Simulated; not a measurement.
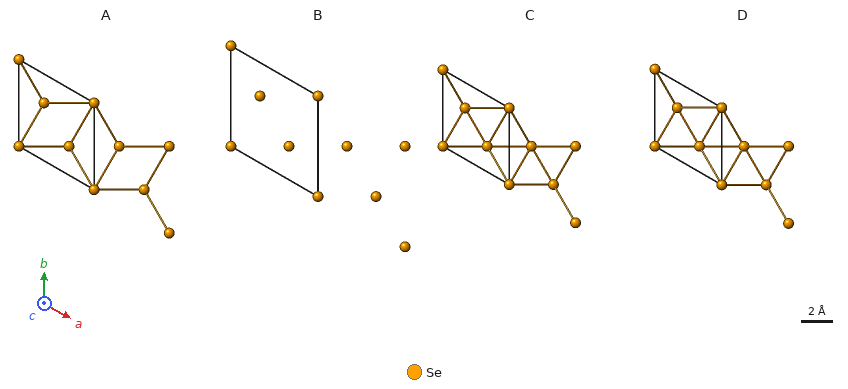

4 geometries from one relaxation of a crystal of Se (a generated structure, set up in P6/mmm), in shuffled order. The picture is a ball-and-stick view of the cell of the calculation, repeated 2 × 1 × 1 with one cell outlined, seen along the c axis.

Phase: omega (AlB2-type).

Level of theory: DFT, r2SCAN, plane waves (500 eV) with PAW, scalar-relativistic. (plane-wave cutoff 500 eV; k-point mesh 7 × 7 × 10; occupations fermi dirac; smearing width 0.1 eV; no spin polarisation; cell and atoms relaxed; force threshold 0.01 eV/Å; at most 60 steps)

Order the frames from highest to lowest energy.

C, D, A, B. They are steps 0, 7, 11, 21, at +0.674 eV per cell of the calculation, +0.564 eV per cell of the calculation, +0.285 eV per cell of the calculation relative to the last. Over 19 accepted moves (21 points after the start) the energy falls by 0.674 eV per cell of the calculation. All forces vanish by symmetry, so only the cell relaxes. Pressure: −3.48 GPa at the start and 0.00 GPa at the end. The SCF was repeated twice at an unchanged geometry on a basis and grid sized afresh for the cell, which shifted the energy by 16.7 meV per cell of the calculation at most. No atom moves by more than 0.005 Å relative to the cell. Cell: a = b 4.976 → 6.535 Å (+31.3 %), c 3.051 → 2.382 Å (−21.9 %). Volume +34.7 %. Some distances before and after: Se–Se 2.873 → 3.773 Å, Se–Se 3.253 → 3.957 Å, Se–Se 3.051 → 2.382 Å. Near contacts open: Se–Se (2.87 → 3.77 Å). The space group stays P6/mmm (No. 191). The run took 4.9 min on 1 thread of Intel(R) Xeon(R) Platinum 8259CL CPU @ 2.50GHz (Skylake/Cascade Lake), on a shared host, peak memory 0.79 GiB.
